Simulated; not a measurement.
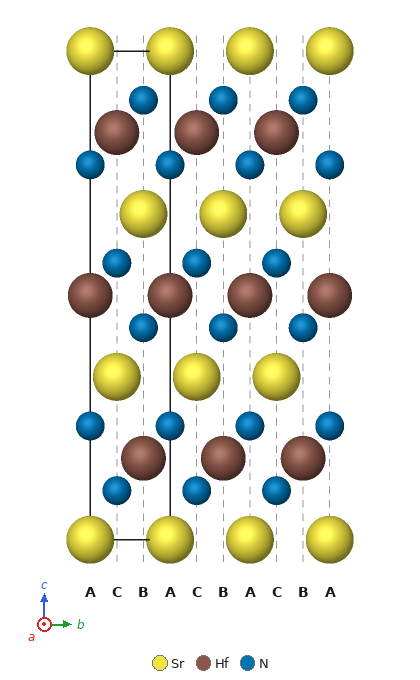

Projection along an edge of the hexagonal mesh, stacking direction c upwards. The dashed lines mark the three columns A (0, 0), B (1/3, 2/3) and C (2/3, 1/3). The sequence starts with the first layer at or above the cell's origin.

SrHfN2: the input geometry of an electronic-structure calculation (not necessarily at equilibrium); the starting structure was generated, so it need not be a known form of this composition.

### List the layers of one repeat.

Sr(A) – N(C) – Hf(B) – N(A) – Sr(C) – N(B) – Hf(A) – N(C) – Sr(B) – N(A) – Hf(C) – N(B) (twelve layers in 17.71 Å).

### How are the N layers alone stacked?

N layers alone: CABCAB, the cubic type.

### Which positions between or in the N layers do the other atoms fill?

Hf: three octahedral sites; Sr: three octahedral sites, counted in one hexagonal cell.

Time and hardware: the HSE06 single point behind this (4 atoms in its input) took 16 s on 4 threads of Arm Neoverse V2. The host was shared with other jobs. The program was a development build.
